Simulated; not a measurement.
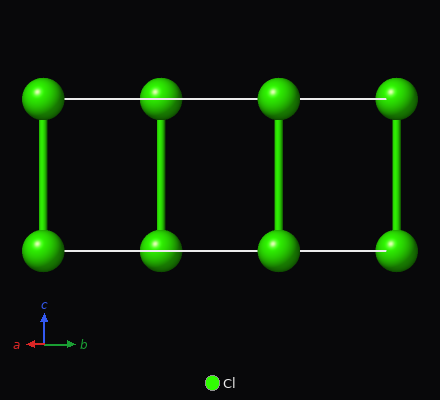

Cl (P6/mmm, No. 191): the geometry relaxed with the program, DFT r2SCAN, scalar-relativistic, plane waves, PAW; the starting structure was generated, so it need not be a known form of this composition.

```cif
data_structure
_symmetry_space_group_name_H-M 'P6/mmm'
_symmetry_Int_Tables_number 191
_cell_length_a 3.5775
_cell_length_b 3.5775
_cell_length_c 2.3068
_cell_angle_alpha 90.000
_cell_angle_beta 90.000
_cell_angle_gamma 120.000
_cell_volume 25.57
loop_
_atom_site_label
_atom_site_type_symbol
_atom_site_symmetry_multiplicity
_atom_site_Wyckoff_symbol
_atom_site_fract_x
_atom_site_fract_y
_atom_site_fract_z
_atom_site_occupancy
Cl1 Cl 1 a 0.00000 0.00000 0.00000 1
```

What will a dark-field STEM-like image along [210] show? Simulated incoherent Z contrast: every atom adds Z^1.8 spread by a probe of 1.11 Å full width; channelling and multiple scattering are left out. The probe carries 25 % of its weight in a tail 2.5 times as wide. The speckle of an amorphous layer was added.

The columns repeat on a rectangular net of 1.79 × 2.31 Å (plane group p2mm). All columns are alike (Cl). The shortest distance between visible columns is 1.79 Å in projection. Along the beam the structure repeats every 6.20 Å (by the cell; the image doesn't show it).

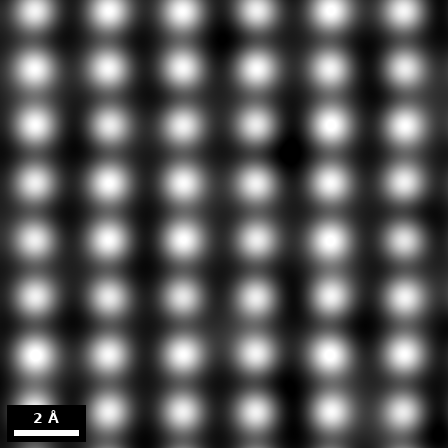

The simulated image.

The r2SCAN cell relaxation behind this needed 38 s of wall time on one thread (processor not recorded). The program was a development build.
